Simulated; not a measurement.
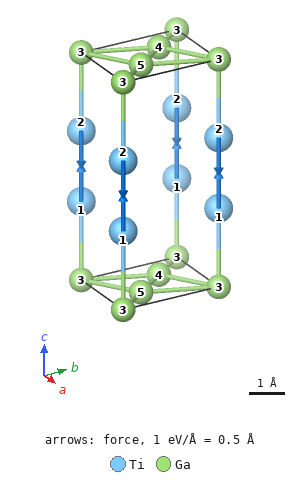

Starting geometry of a crystal of Ti2Ga3 (a generated structure, set up in P6/mmm) (coarse preliminary run) with the computed forces as blue arrows. Style: ball-and-stick. Shown: the cell of the calculation, slightly off an axis.

Method: DFT PBE, scalar-relativistic, plane waves, PAW.

Input
```yaml
crystal:
  lattice:
    - [4.05319416, 0.0, 0.0]
    - [-2.02659708, 3.51016911, 0.0]
    - [0.0, 0.0, 6.71347794]
  atoms:
    - { symbol: Ti, position: [0.0, 0.0, 0.34499797] }
    - { symbol: Ti, position: [0.0, 0.0, 0.65500203] }
    - { symbol: Ga, position: [0.0, 0.0, 0.0] }
    - { symbol: Ga, position: [0.33333333, 0.66666667, 0.0] }
    - { symbol: Ga, position: [0.66666667, 0.33333333, 0.0] }
basis:
  ecutwfc: 420
kpoints:
  mp_grid: { grid: [6, 6, 4] }
hamiltonian:
  xc: pbe
scf:
  occupations: { method: gaussian, width: 0.1 }
  lower_state_search: "off"
output:
  forces: true
  stress: true
  eigenvalues: true
relax:
  adjacent_minimum: "off"
  f_tol: 0.04
  max_steps: 70
  cell: { stress_tol: 0.4 }
```

Launched with:
```bash
dft run input.yaml --threads 1 --pin off --max-ram 2560MiB --backend cpu --events-out ev --progress --plain --runs-dir out
```

Q: Is this structure relaxed? If not, where do the atoms go?

A: It isn't relaxed: the largest force vector, on Ti atoms, is 2.28 eV/Å. The atoms end up moving mostly along the starting forces (cosine between the two patterns 1.00). Over 6 accepted moves (8 points after the start) the energy falls by 404 meV per atom. Largest force component: 2.3 eV/Å at the start, 0.0033 eV/Å at the end. The pressure goes from 22.05 to 0.11 GPa. At 2 points the geometry stayed and the basis and grid were re-selected for the new cell (energy shift of 7.8 meV per atom at most each time). The largest moves relative to the cell, 0.13 Å, are those of Ti1 and Ti2. Ti2 goes along −c. Ga stays in place. Cell: a = b 4.053 → 4.562 Å (+12.6 %), c 6.713 → 7.059 Å (+5.2 %). Volume +33.2 %. Some distances before and after: Ga3–Ga4 2.340 → 2.634 Å, Ti1–Ga3 2.316 → 2.565 Å, Ti1–Ti2 2.081 → 1.928 Å. The space group stays P6/mmm (No. 191).

The PBE cell relaxation behind this (5 atoms in its input) took 31 s of wall time on one thread of Intel Xeon 6975P-C (Granite Rapids), with a peak memory of 0.5 GiB. The host was shared, and the program was a development build.
